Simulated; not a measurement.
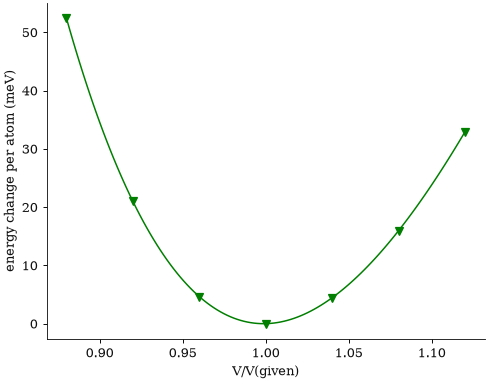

Plotted: energy change per atom against V/V(given).

Method: plane-wave DFT, scalar-relativistic PAW made under PBE with cores redone for the functional, no dispersion; the given relaxed cell is scaled uniformly, energy at zero smearing counts from the unscaled cell, pressure at the given Fermi-Dirac smearing is positive in compression. Level: revPBE, no spin polarisation.

Q: For which of these solids was it computed?
A. Hg, Im-3m (No. 229), 110.2 Å³/atom
B. In, Fm-3m (No. 225), 28.4 Å³/atom
C. As, Cmce (No. 64), 36.4 Å³/atom

A: B, In: energy change per atom from 0.00 meV to 52.44 meV, V0 28.36 Å³/atom, B0 32.1 GPa. The others give: Hg, energy change per atom from −2.45 meV to 4.88 meV; As, energy change per atom from 0.00 meV to 75.47 meV, V0 36.39 Å³/atom, B0 36.9 GPa.

For As, limits of the calculation: bonds stretch with the cell, so the curve is stiffer than the relaxed crystal; no dispersion: the cell expands far past the measured one.

For Hg, limits of the calculation: no dispersion: the cell expands far past the measured one; the volumes run don't bracket the minimum of the energy, so any equilibrium value is extrapolated.

Cost: 21 timed runs behind this (revPBE equation of state) took 0.7 to 48 s of wall time each (median 1.1 s), on 2 threads of Arm Neoverse V1 (where recorded). Some hosts were shared, so the times are rough. The program was a development build.
